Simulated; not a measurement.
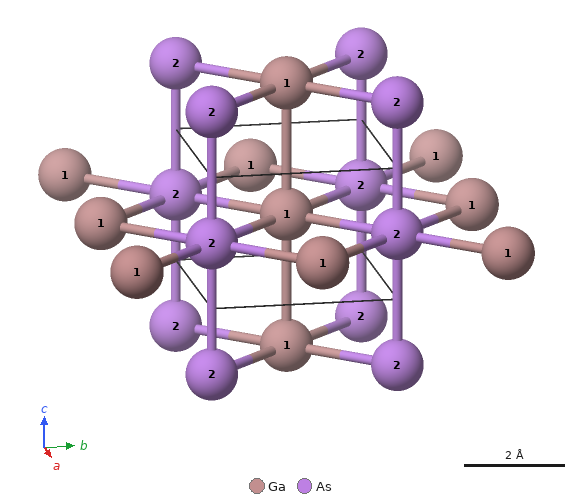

This is the input geometry for a relaxation of crystalline GaAs (a generated structure, set up in P4/mmm). Style: ball-and-stick. Shown: the cell of the calculation, slightly off an axis.

The run lets cell and atoms move.

Level of theory: Kohn-Sham DFT of a periodic cell, HSE06, built-in PAW.

The input:
```yaml
crystal:
  lattice:
    - [3.81014, 0.0, 0.0]
    - [0.0, 3.81014, 0.0]
    - [0.0, 0.0, 2.73891]
  atoms:
    - { symbol: Ga, position: [0.5, 0.5, 0.5] }
    - { symbol: As, position: [0.0, 0.0, 0.5] }
hamiltonian:
  xc: hse06
  pseudopotentials: { kind: paw }
kpoints:
  mp_grid: { grid: [4, 4, 5] }
scf:
  occupations: { method: fermi_dirac, width: 0.05 }
output:
  forces: true
  stress: true
  eigenvalues: true
relax:
  f_tol: 0.01
  max_steps: 40
  cell: { stress_tol: 0.05 }
```

Where does the relaxation end?

The energy falls by 0.193 eV per cell of the calculation in 6 accepted moves (7 points after the start). All forces vanish by symmetry, so only the cell relaxes. Pressure: −0.61 GPa at the start and −0.01 GPa at the end. At 1 point the geometry stayed and the basis and grid were re-selected for the new cell (energy shift of 0.3 meV per cell of the calculation at most each time). No atom moves by more than 0.005 Å relative to the cell. Cell: a = b 3.810 → 3.928 Å (+3.1 %), c 2.739 → 2.536 Å (−7.4 %). Volume −1.6 %. Among the contacts that change: As2–As2 2.739 → 2.536 Å, Ga1–Ga1 2.739 → 2.536 Å, Ga1–As2 2.694 → 2.778 Å. The space group stays P4/mmm (No. 123). Cost: 78 s on 1 × NVIDIA H100 80GB HBM3 with 2 threads of AMD EPYC 7R13 Processor (Zen 3), on a shared host, peak memory 1.6 GiB.

The end point in the same view:

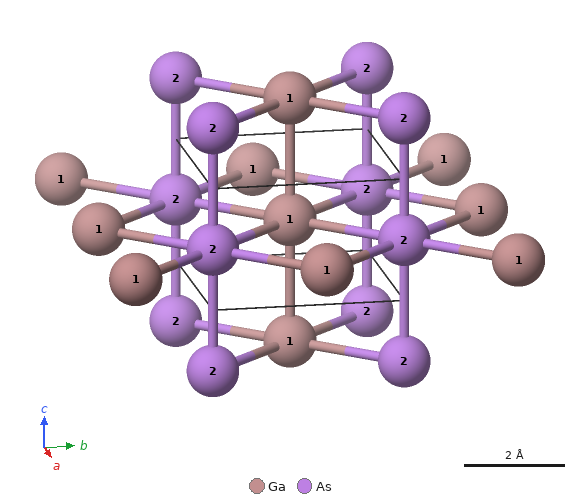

Limits of the set-up: the k-point mesh may be coarse for a cell with partly filled bands.
